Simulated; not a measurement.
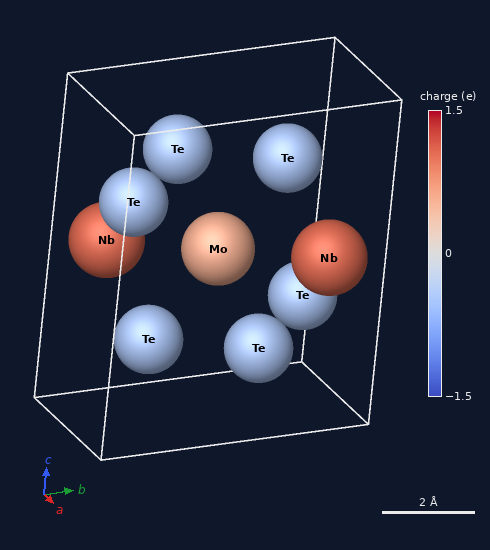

Spheres-only representation of a periodic structure, projected slightly off an axis. One cell (the run's own, in a reduced setting) is framed, with atoms on its boundary repeated. The atoms of this Nb₂Te₆Mo cell are coloured by their Bader charge.

Run with DFT LDA, scalar-relativistic, plane waves, PAW and these settings: an energy cutoff of 420 eV, k-points about 0.20 Å⁻¹ apart, Gaussian smearing of 0.1 eV, no spin polarisation.

### What do the colours say about charge transfer?

Most positive: Nb; most negative: Te. Charges: about Nb +1.0 e; Te -0.4 e; Mo +0.6 e.

Origin of the cell: a structure type filled with these elements by a generator (whether the compound takes this form wasn't checked). Earlier steps of the study, as a rule a relaxation of our own, may have changed the cell and positions, so they can lie some per cent off the listed ones. A calculation with the program used it as input.

At this level of theory the run's own cell isn't at rest (stretched, at -5 GPa), so its distances can differ from those at equilibrium, the more so the softer the solid.

The LDA single point behind this (9 atoms in its input) took 9.8 min of wall time on one thread of Intel Xeon at 2.5 GHz (Skylake/Cascade Lake), with a peak memory of 1.6 GiB. The host was shared, so the time is rough. The program was a development build.
